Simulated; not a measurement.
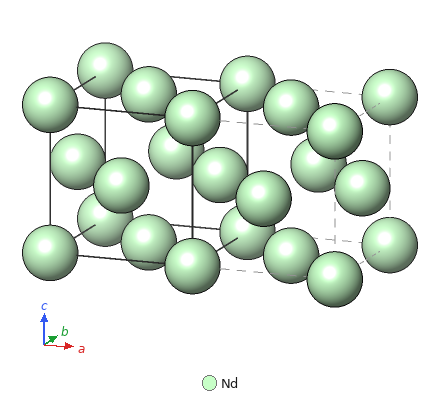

The structure; the drawing may span several cells.

Structure (in its standard cell), the input geometry of an electronic-structure calculation (not necessarily at equilibrium); the starting structure was generated, so it need not be a known form of this composition:

```cif
data_structure
_symmetry_space_group_name_H-M 'Fm-3m'
_symmetry_Int_Tables_number 225
_cell_length_a 5.1522
_cell_length_b 5.1522
_cell_length_c 5.1522
_cell_angle_alpha 90.000
_cell_angle_beta 90.000
_cell_angle_gamma 90.000
_cell_volume 136.76
loop_
_atom_site_label
_atom_site_type_symbol
_atom_site_symmetry_multiplicity
_atom_site_Wyckoff_symbol
_atom_site_fract_x
_atom_site_fract_y
_atom_site_fract_z
_atom_site_occupancy
Nd1 Nd 4 a 0.00000 0.00000 0.00000 1
```

### What does the kinematic electron diffraction pattern along [111] look like at 120 kV (B = 0.5 Å²)?

The spots form a hexagonal net with both shortest vectors at d = 1.82 Å, 60.0° apart. They are -2 2 0 and -2 0 2. The pattern has symmetry 6mm. The lattice centring (F) removes all reflections that break h + k = 2n, h + l = 2n.

Strongest reflections with d > 0.80 Å, one of each family (|F|² from tabulated Gaussian fits of the electron scattering factors, times a small damping for the curvature of the Ewald sphere):

```csv
hkl,d (Å),I (strongest = 100)
2 0 -2,1.822,100
4 -2 -2,1.052,25
4 0 -4,0.911,16
```

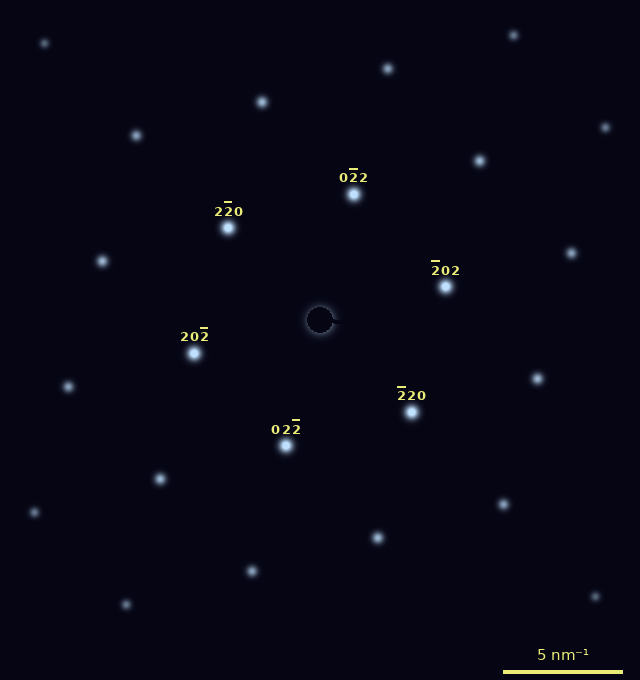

Calculated pattern, seen from the source side with [111] pointing towards the source.

Timing: the PBE single point behind this needed 3.5 s of wall time on 4 threads (processor not recorded). The program was a development build.
